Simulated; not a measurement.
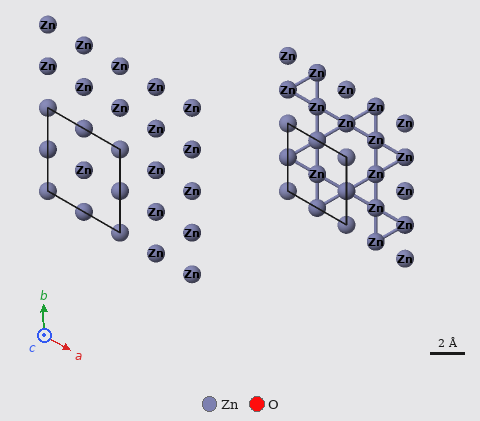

Two geometries of solid Zn₅O (a generated structure, set up in P6mm) (coarse preliminary run), drawn at one scale. One is the start of a relaxation, the other its converged end. A ball-and-stick model of the cell of the calculation, repeated 2 × 2 × 1 with one cell outlined, seen along the c axis.

These are results of DFT PBE, scalar-relativistic, plane waves, PAW, not measurements. Settings: plane-wave cutoff 420 eV; k-point mesh 6 × 6 × 4; occupations gaussian; smearing width 0.1 eV; no spin polarisation; cell and atoms relaxed; force threshold 0.04 eV/Å; at most 70 steps.

### Which geometry has the lower energy?

The left one is the relaxed one. After 9 accepted moves (11 points after the start) the energy has fallen by 1481 meV per atom. Largest force component: 13 eV/Å at the start, 0.016 eV/Å at the end. The pressure goes from 69.91 to −0.04 GPa. The SCF was repeated twice at an unchanged geometry on a basis and grid sized afresh for the cell, which shifted the energy by 73.1 meV per atom at most. The largest move relative to the cell is that of a Zn atom, 0.40 Å along +c. By element the largest moves are Zn 0.40 Å, O 0.32 Å. The volume changes by +51.1 %, with a = b 4.053 → 4.990 Å (+23.1 %), c 6.217 → 6.199 Å (−0.3 %). Among the contacts that change: Zn–Zn 2.281 → 2.817 Å, Zn–Zn 2.026 → 2.495 Å, O–Zn 1.491 → 1.791 Å, O–Zn 1.721 → 1.792 Å. The space group (tolerance 0.01 Å) goes from P6mm (No. 183) to P6/mmm (No. 191). Cost: 3.5 min on 1 thread of Intel(R) Xeon(R) Processor @ 2.50GHz (Skylake/Cascade Lake) (shared host), peak memory 0.43 GiB.

Limits of the set-up: without a dispersion correction the spacing of layers or molecules that only dispersion holds together is unreliable.
